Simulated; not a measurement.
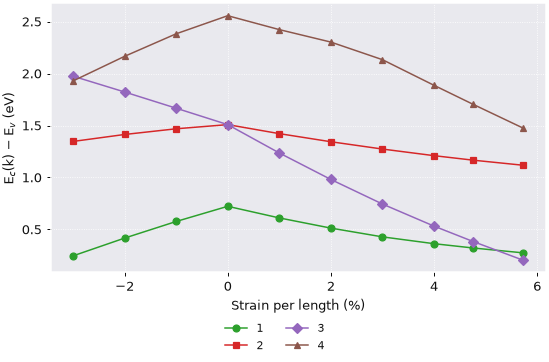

Lowest conduction level at each named k point, counted from the valence-band top at Γ. The curves are numbered.

System: diamond-type Si, space group Fd-3m (No. 227), 2 atoms in the primitive cell, relaxed with r2SCAN; unstrained, cubic a = 5.444 Å. The cell is strained biaxially in the (111) plane; the length along [111] and the atoms are relaxed again with r2SCAN. Points keep the names of the unstrained cell; those that the strain makes unlike carry their directions on the cubic axes x, y, z. PBE, built-in PAW set, no spin polarisation, no spin-orbit coupling, 8×8×8 k mesh, 420 eV cutoff.

Question: Which curve belongs to which k point: L [111], L [1−1−1]/[1−11]/[11−1], X and Γ?

Answer: 1 is X; 2 is L [1−1−1]/[1−11]/[11−1]; 3 is L [111]; 4 is Γ. X goes from 0.25 through a maximum of 0.72 eV near 0 % to 0.27 eV, L [111] falls by 1.77 eV, L [1−1−1]/[1−11]/[11−1] goes from 1.35 through a maximum of 1.51 eV near 0 % to 1.12 eV and Γ goes from 1.93 through a maximum of 2.56 eV near 0 % to 1.47 eV.

Question: How does the strain split the L points of the conduction band?

Answer: Unstrained, the L points are equivalent. At +5.73 % the lowest conduction level is 0.20 eV at L [111] and 1.12 eV at L [1−1−1]/[1−11]/[11−1] above the valence top, a splitting of 0.91 eV, or 160 meV for each 1 % of strain on average.

The smallest gap over all k points computed is 0.25, 0.41, 0.50, 0.58, 0.53, 0.47, 0.41, 0.36, 0.32 and 0.20 eV in turn; it lies up to 0.14 eV under the lowest value plotted. The strain splits the threefold valence top at Γ, and levels count from its highest part. LDA, GGA and most meta-GGA functionals understate gaps. The cell was built by a generator and needn't be a form met in nature.

Run times: 10 timed runs behind this (PBE single point; inputs of 2 atoms) took 0.48 to 1.4 s of wall time each (median 0.76 s), on 2 to 4 threads of AMD EPYC 7R13 (Zen 3), where recorded. Some hosts were shared with other jobs. The program was a development build.
